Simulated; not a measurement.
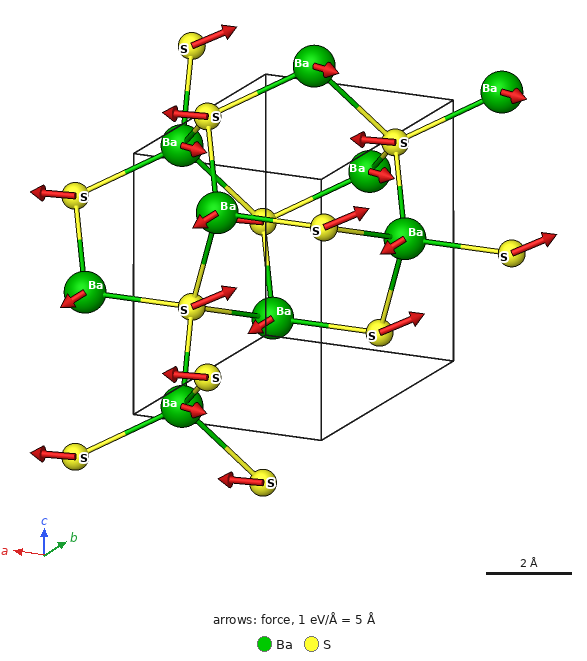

Starting geometry of solid BaS (built on the CdTe-36 type type) with the computed forces as red arrows. The picture is a ball-and-stick view of the cell of the calculation, seen from a free direction.

Method: DFT, PBEsol, plane waves, PAW. (plane-wave cutoff 420 eV; k-point mesh 6 × 6 × 4; occupations fermi dirac; smearing width 0.03 eV; no spin polarisation; cell and atoms relaxed; force threshold 0.01 eV/Å; at most 120 steps)

What follows when this structure is relaxed?

It isn't relaxed: the largest force vector, on S atoms, is 0.23 eV/Å. The final displacements have little in common with the starting forces (cosine between the two patterns 0.23). The largest moves relative to the cell, 0.42 Å, are those of Ba and S atoms. By element the largest moves are S 0.42 Å, Ba 0.42 Å. Cell: a = b 4.552 → 5.306 Å (+16.6 %), c 7.434 → 6.289 Å (−15.4 %), γ 119.4° → 119.9°. Volume +14.3 %. Near-neighbour distances that change, for instance: Ba–S 4.650 → 3.145 Å, Ba–S 2.801 → 3.145 Å, Ba–S 2.781 → 3.064 Å, Ba–S 2.801 → 3.064 Å. New near contacts form: Ba–S (4.65 → 3.14 Å). Among the angles between lasting bonds that change: S–Ba–S 114.4° → 90.0°, Ba–S–Ba 111.7° → 90.0°, S–Ba–S 106.8° → 90.0°. The space group (tolerance 0.01 Å) goes from Cmc2_1 (No. 36) to P6_3/mmc (No. 194). After 9 accepted moves (12 points after the start) the energy has fallen by 339 meV per atom. Largest force component: 0.22 eV/Å at the start, 0.00019 eV/Å at the end. The pressure goes from 9.91 to 0.01 GPa. The line search rejected the trial step at point 7 of the run, counted from 0. The SCF was repeated twice at an unchanged geometry on a basis and grid sized afresh for the cell, which shifted the energy by 2.5 meV per atom at most. Cost: 46 s on 2 threads of AMD EPYC 7R13 Processor (Zen 3), on a shared host, peak memory 0.58 GiB.
